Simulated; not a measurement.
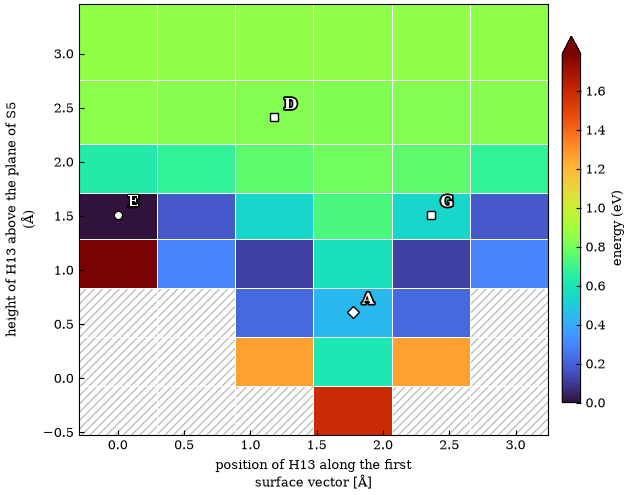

H on a two-dimensional sheet of PtS₂ of the 1T type (12 atoms of substrate and one adsorbate in a 2 × 2 cell). 
- H is moved along a line over the surface and along the normal, above a rigid substrate.
- Coordinates scanned: (1) position of H13 along the first surface vector, from above S5; (2) height of H13 above the plane of S5.
- Grid: 6 × 8 points; 25 points were computed and 12 follow by symmetry. At 11 points there is no value (left out of the scan, as a rule where atoms come close).
- Points are written as (first, second).
- Energies: eV, counted from the lowest grid point.
- Energies and slopes of some neighbouring points disagree (a jump in structure or state, or too coarse a mesh).
- All numbers below come from DFT PBE+D3(BJ), scalar-relativistic, plane waves, PAW. Settings: cutoff 420 eV, k-mesh 6×6×1, gaussian smearing 0.05 eV, spin-polarised.

In the figure: one coloured cell a grid point, one colour for all values above the top of the scale, hatched blanks where no value was computed, lettered points.

### Rank the lettered points by energy, lowest first.

E (0.00 eV), A (0.45 eV), G (0.54 eV), D (0.83 eV).

PAW datasets: the set soft_1.

Run time: the run behind this (13 atoms in its input) took 66 min on 4 threads of Arm Neoverse N1. The command was `dft run input.yaml --threads 4 --pin off --max-ram 12288MiB --backend cpu --events-out ev --progress --plain --runs-dir out`. The host was shared, so the time is rough. The program was a development build.
